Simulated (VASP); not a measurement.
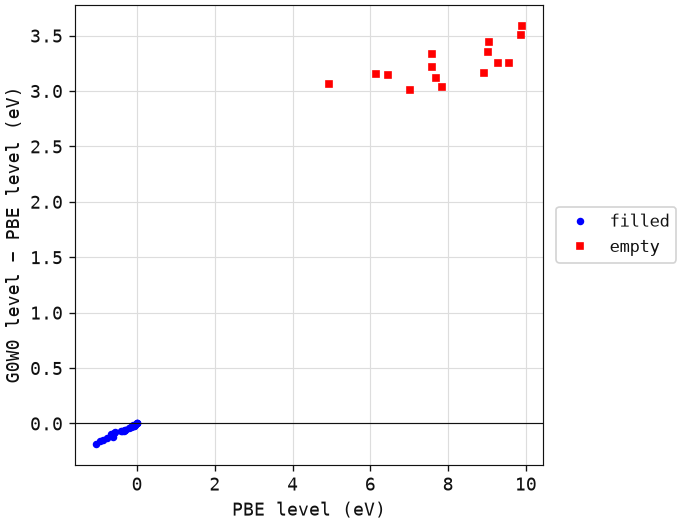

Change of each level from PBE to G0W0 against its PBE energy, both sets counted from their own valence top.

System: zincblende NaCl, space group F-43m (No. 216), 2 atoms in the primitive cell, relaxed with r2SCAN; cubic a = 6.175 Å. Starting point: PBE, VASP PAW GW set, no spin polarisation, no spin-orbit coupling, 4×4×4 k mesh, 400 eV cutoff, Gaussian smearing of 0.01 eV (VASP 6.6.1). Many-body step: G0W0 with empty bands 175, screening cutoff 120 eV and frequency points 64.

Question: What does G0W0 do to the gap?

Answer: Over the k points that were corrected, the smallest gap goes from 4.95 eV in PBE (direct at Γ) to 8.01 eV in G0W0 (direct at Γ), a change of +3.06 eV (+62 %).

Question: What are the quasiparticle weights at the band edges?

Answer: The quasiparticle weight (renormalisation factor) lies between 0.79 and 0.87 for the top filled and first empty levels.

Question: Is the correction a rigid shift of the empty levels?

Answer: Counted from the valence top, the lowest empty level moves by +3.06 eV at Γ, +3.01 eV at X and +3.34 eV at L; over the 8 points that were corrected the shifts run from +3.01 to +3.34 eV: a spread of 0.33 eV on a mean of 3.13 eV, so one scissor shift describes this level only roughly.

```
k point  PBE direct gap (eV)  G0W0 direct gap (eV)
      Γ                 4.95                  8.01
      X                 7.33                 10.40
      L                 7.67                 11.02
```

The k mesh is coarse (spacing up to 0.44 Å⁻¹), so the values aren't converged. The usual form of NaCl is rocksalt. Bands, cutoffs and mesh are finite, so these values aren't at the basis limit.
